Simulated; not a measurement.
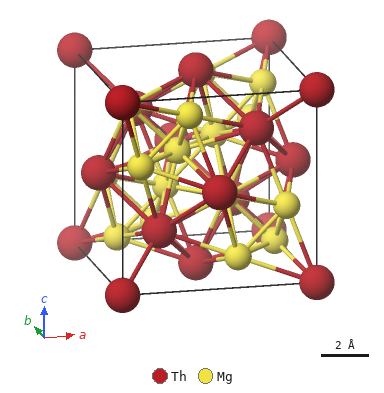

The crystal in a ball-and-stick representation, seen slightly off an axis. The conventional unit cell is outlined; an atom on or near a face, edge or corner is repeated at each equivalent position.

ThMg2, cubic Laves phase (C15, MgCu₂ type), space group Fd-3m (No. 227), a = 8.558 Å, b = 8.558 Å, c = 8.558 Å, α = 90.00°, β = 90.00°, γ = 90.00°. It derives from a structure type known for this compound. Earlier steps of the study may have refined or changed the cell and positions. A calculation with the program used it as input.

This one geometry was computed with an electronic-structure code (DFT, plane waves, PAW) at five levels of theory: LDA, r2SCAN, PBEsol, PBE with spin-orbit coupling and PBE.

### Which level gives the highest pressure at this volume, and what does that say about its equilibrium volume?

Highest: r2SCAN (0.0 GPa), PBE with spin-orbit coupling (0.0 GPa) and PBE (0.0 GPa), which points to the largest equilibrium volume. Lowest, with the smallest volume: LDA (-3.2 GPa). Levels within 0.5 GPa of each other can't be told apart.

### How does the band gap change with the level of theory?

All levels give a metal.

### Collect the results in a table.

| level | cutoff (eV) | k-mesh of the run's cell | gap (eV) | pressure (GPa) |
| --- | --- | --- | --- | --- |
| LDA | 420 | 6×6×6 | metal | -3.2 |
| r2SCAN | 500 | 6×6×6 | metal | 0.0 |
| PBEsol | 420 | 6×6×6 | metal | -1.6 |
| PBE with spin-orbit coupling | 420 | 6×6×6 | metal | 0.0 |
| PBE | 420 | 6×6×6 | metal | 0.0 |

Gaps are taken on the k-mesh, the band path or extra points of each run.

Wall time of the runs with 6 atoms in the input: PBE single point, 2.8 s; LDA single point, 3.5 s; PBEsol single point, 3.6 s; r2SCAN single point, 9.6 s; PBE single point with spin-orbit coupling, 30 s. They ran on 4 threads of Arm Neoverse N1. Launch command: `dft run input.yaml --threads 4 --pin off --max-ram 8192MiB --backend cpu --events-out ev --progress --plain --runs-dir out`. The times give a sense of scale, and aren't a controlled comparison. The hosts were shared, and the program was a development build.
